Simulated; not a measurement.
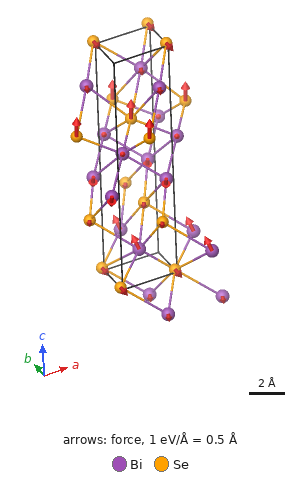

Starting geometry of solid Bi$_{4}$Se$_{3}$ (a generated structure, set up in P1) with the computed forces as red arrows. A ball-and-stick model of the cell of the calculation, reduced to other axes, seen slightly off an axis. Lengths and directions refer to the drawn axes.

The start is a swapped structure.

The calculation used DFT, PAW plane waves, PBEsol. Settings: plane-wave cutoff 420 eV; k-point mesh 5 × 5 × 2; occupations gaussian; smearing width 0.0802 eV; mesh shifted by (0.5, 0.5, 0); no spin polarisation; atoms relaxed in a fixed cell; force threshold 0.03 eV/Å; at most 60 steps.

**Is this structure relaxed? If not, where do the atoms go?**

It isn't relaxed: the largest force vector, on a Se atom, is 2.52 eV/Å. The final displacements follow the starting forces only in part (cosine between the two patterns 0.75). Over 5 geometry steps the energy falls by 2.135 eV per cell of the calculation. The largest force component goes from 2.5 to 0.028 eV/Å. A Se atom moves most: 0.82 Å along [0 −1 1]. By element the largest moves are Se 0.82 Å, Bi 0.39 Å. The cell doesn't change. Among the contacts that change: Bi–Se 2.853 → 3.437 Å, Bi–Se 2.960 → 3.515 Å, Bi–Se 3.420 → 2.881 Å, Bi–Se 2.747 → 3.273 Å. Among the angles between lasting bonds that change: Se–Bi–Se 101.7° → 85.4°, Se–Bi–Se 82.7° → 98.0°, Bi–Se–Bi 82.7° → 98.0°. The space group stays P1 (No. 1).

The run behind this (7 atoms in its input) needed 4.2 min (wall time) on 2 threads of Arm Neoverse N1, with a peak memory of 0.69 GiB. Command: `dft run input.yaml --threads 2 --pin off --max-ram 2560MiB --backend cpu --events-out ev --progress --plain --runs-dir out`. The host was shared with other jobs. The program was a development build.
